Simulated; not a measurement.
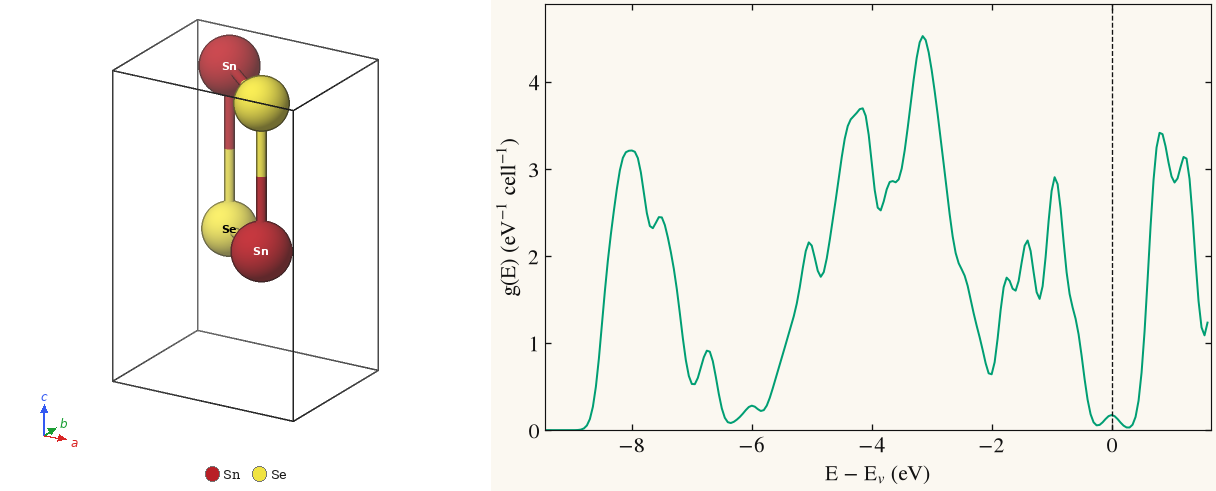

Density of states, beside the structure. Energies are counted from the top of the valence band. The curve is built from the levels of the k mesh with Gaussians 0.3 eV wide, which also blur the band edges.

The material is SnSe, space group P6_3mc, 4 atoms in the cell, wurtzite type, uniaxial (z) strain −4.0%.

DFT, r2SCAN, plane waves, PAW, no spin polarisation, 6×6×4 k mesh.

**Is there a gap at the Fermi level, and how wide?**

There is a gap; over the k points computed it is 0.64 eV (indirect; the smallest direct gap is 0.71 eV).

**Where is the tallest peak of the filled states in the window?**

Within the window shown, the tallest peak of the filled states lies 3.1 eV under the valence-band top, at about 4.5 states per eV and cell.

Cost: the r2SCAN single point behind this (4 atoms in its input) took 14 s of wall time on 4 threads of Arm Neoverse N1. The host was shared with other jobs. The program was a development build.
